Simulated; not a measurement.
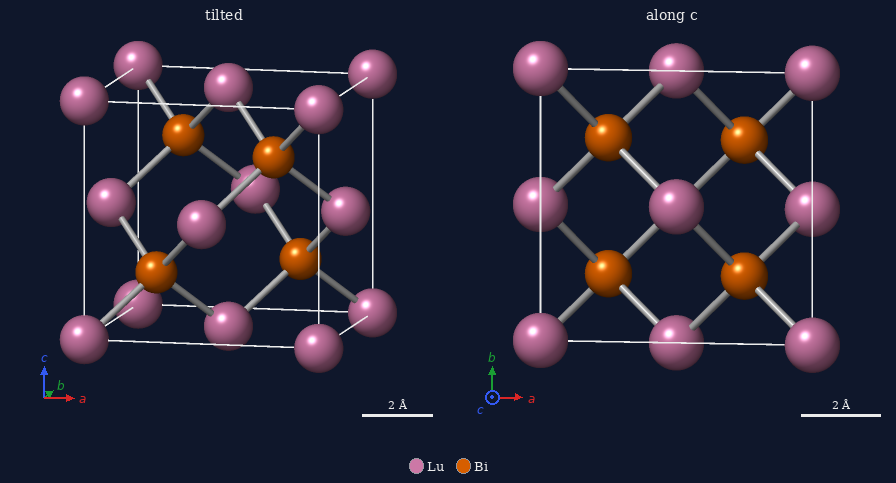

The image is a ball-and-stick drawing of a crystal, viewed slightly off an axis and along the c axis. One drawn cell (a repeat of the simulation cell) is framed, with atoms on its boundary repeated.

LuBi, a = 6.925 Å, b = 6.925 Å, c = 6.925 Å, α = 90.00°, β = 90.00°, γ = 91.01°. Strictly the space group is Imm2 (No. 44, within 0.01 Å). It is a distorted form of a face-centred cubic structure, space group F-43m (No. 216) within 0.25 Å: zinc blende (sphalerite type). Provenance: a structure type filled with these elements by a generator (whether the compound takes this form wasn't checked). The cell was then strained or its atoms displaced on purpose. It went into a calculation with the program.

This one geometry was computed with an electronic-structure code (DFT, plane waves, PAW) at three levels of theory: PBE, HSE06 and r2SCAN. It was relaxed with r2SCAN and then strained.

### How does the band gap change with the level of theory?

PBE: a gap of 1.43 eV, direct; r2SCAN: a gap of 1.75 eV, direct; HSE06: a gap of 2.07 eV, direct.

### Collect the results in a table.

| level | cutoff (eV) | k-mesh of the run's cell | gap (eV) | pressure (GPa) |
| --- | --- | --- | --- | --- |
| PBE | 420 | 6×6×6 | 1.43 | 0.9 |
| HSE06 | 420 | 4×4×4 | 2.07 | 0.6 |
| r2SCAN | 500 | 6×6×6 | 1.75 | 0.0 |

Gaps are taken on the k-mesh, the band path or extra points of each run.

Wall time of the runs with 2 atoms in the input: PBE single point, 6.7 s; r2SCAN single point, 13 s; HSE06 single point, 1.9 min. They ran on 4 threads (processor not recorded). Launch command: `dft run input.yaml --threads 4 --pin off --max-ram 3686MiB --backend cpu --events-out ev --progress --plain --runs-dir out`. Each time covers all that its run computed. The program was a development build.
